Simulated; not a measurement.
Consider GdIn₃.

```xyz
8
Lattice="0.0000 -4.6740 -4.6740 0.0000 4.6740 -4.6740 4.6740 0.0000 0.0000" Properties=species:S:1:pos:R:3 pbc="T T T"
Gd    0.0000    0.0000    0.0000
In    0.0000   -2.3370   -2.3370
In    2.3370   -2.3370   -4.6740
In    2.3370    0.0000   -7.0110
Gd    0.0000    0.0000   -4.6740
In    0.0000    2.3370   -2.3370
In    2.3370    2.3370   -4.6740
In    2.3370    0.0000   -2.3370
```

Space group Pm-3m; started from the AuCu3 prototype, which need not be the ambient phase; spin-polarised.

Computed with an electronic-structure code, DFT PBE, scalar-relativistic, plane waves, PAW.

Q: What will maps of the valence pseudo-density, electron localisation function and spin density show?

A: Gd–In (3.31 Å): ρ at the midpoint is about 0.14 e/Å³; the ELF is about 0.20 at the midpoint (no localised pair shows between them).
The spin density sits on Gd: +7.0 μB and −7.0 μB in one cell of 8 atoms: antiferromagnetic in this solution, which needn't be the ground state, with some nearest magnetic neighbours parallel and some opposed. The cell of the calculation (8 atoms) carries 0.0 μB of net spin moment.
Bader's partition of the density gives Gd +1.19 and In −0.40 e.

Q: Does the calculation give a band gap?

A: It has no gap at the Fermi level at this level of theory.

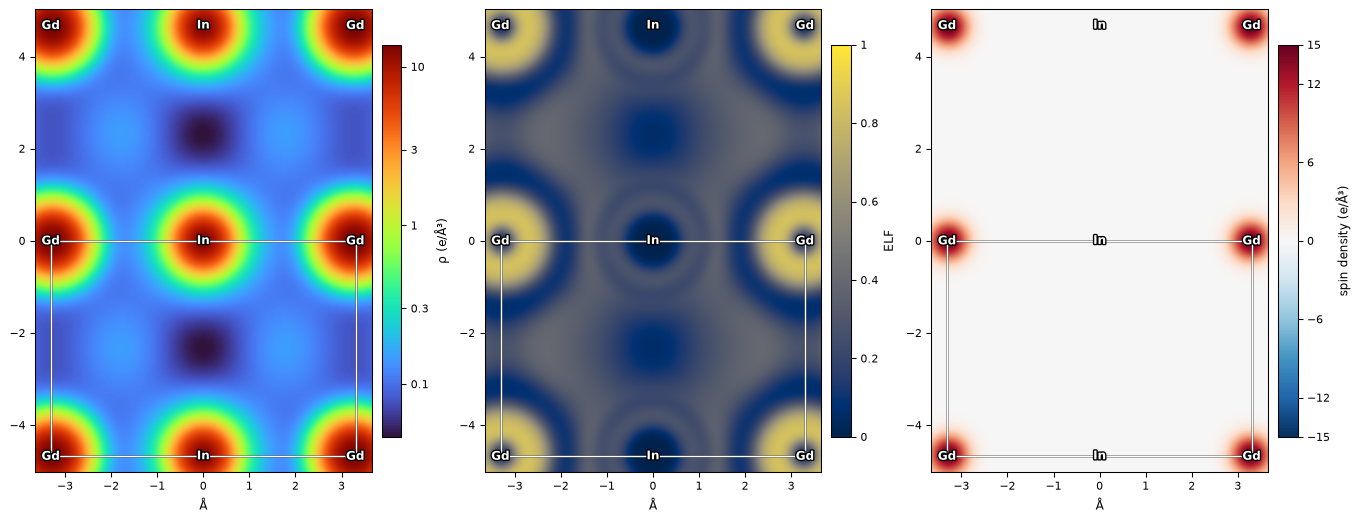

Computed valence pseudo-density, electron localisation function and spin density on the (100) plane of the cell of the magnetic structure, in this order. 

The density is the valence pseudo-density of a PAW calculation; it isn't the true density close to the nuclei.

The run behind this (8 atoms in its input, 2 SCF iterations) needed 4.4 min of wall time on 2 threads of Arm Neoverse V2, with a peak memory of 1.9 GiB. Command: `dft run input.yaml --threads 2 --pin off --max-ram 2662MiB --backend cpu --events-out ev --progress --plain --runs-dir out`. The host was shared, and the program was a development build.
